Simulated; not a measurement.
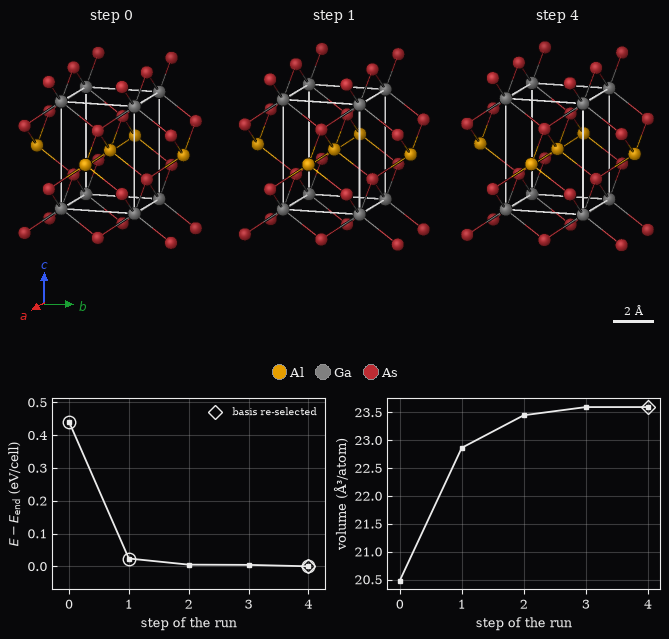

Frames of a relaxation of crystalline AlGaAs$_{2}$ (a generated structure, set up in P-4m2) (coarse preliminary run), marked on the history of the run. A ball-and-stick model of the cell of the calculation, seen slightly off an axis.

Computed with DFT PBE, scalar-relativistic, plane waves, PAW.

Input file:
```yaml
crystal:
  lattice:
    - [3.86906434, 0.0, 0.0]
    - [0.0, 3.86906434, 0.0]
    - [0.0, 0.0, 5.47168327]
  atoms:
    - { symbol: Al, position: [0.5, 0.5, 0.5] }
    - { symbol: Ga, position: [0.0, 0.0, 0.0] }
    - { symbol: As, position: [0.5, 0.0, 0.25] }
    - { symbol: As, position: [0.0, 0.5, 0.75] }
basis:
  ecutwfc: 420
kpoints:
  mp_grid: { grid: [4, 4, 4] }
hamiltonian:
  xc: pbe
scf:
  occupations: { method: gaussian, width: 0.1 }
  lower_state_search: "off"
output:
  forces: true
  stress: true
  eigenvalues: true
relax:
  adjacent_minimum: "off"
  f_tol: 0.04
  max_steps: 70
  cell: { stress_tol: 0.4 }
```

Launched with:
```bash
dft run input.yaml --threads 1 --pin off --max-ram 2560MiB --backend cpu --events-out ev --progress --plain --runs-dir out
```

> Describe the path.

Over 3 accepted moves (4 points after the start) the energy falls by 0.442 eV per cell of the calculation. Largest force component: 0.13 eV/Å at the start, 0.0016 eV/Å at the end. The pressure goes from 12.66 to 0.07 GPa. The SCF was repeated once at an unchanged geometry on a basis and grid sized afresh for the cell, which shifted the energy by 4.4 meV per cell of the calculation at most. The largest moves relative to the cell, 0.011 Å, are those of As3 and As4. As3 goes along +c. Al and Ga stay in place. Cell: a = b 3.869 → 4.079 Å (+5.4 %), c 5.472 → 5.672 Å (+3.7 %). Volume +15.2 %. Near-neighbour distances that change, for instance: Ga2–As3 2.369 → 2.490 Å, Al1–As3 2.369 → 2.478 Å. The space group stays P-4m2 (No. 115). The run took 21 s on 1 thread of Intel(R) Xeon(R) Processor @ 2.70GHz, with other jobs on the host, peak memory 0.39 GiB. Energy changes below include the shifts from bases selected anew. From step 0 to 1: volume +11.7 %, energy −0.418 eV per cell of the calculation. From step 1 to 4: volume +3.2 %, energy −23.8 meV per cell of the calculation.

| step | E − E(0), meV/atom | largest force component, eV/Å | pressure, GPa | volume, Å³/atom | note |
| --- | --- | --- | --- | --- | --- |
| 0 | 0.00 | 0.1299 | 12.66 | 20.477 |  |
| 1 | -104.47 | 0.0310 | 2.22 | 22.863 |  |
| 2 | -109.15 | 0.0032 | 0.44 | 23.448 |  |
| 3 | -109.33 | 0.0016 | 0.02 | 23.595 |  |
| 4 | -110.42 | 0.0016 | 0.07 | 23.595 | same geometry, new basis |
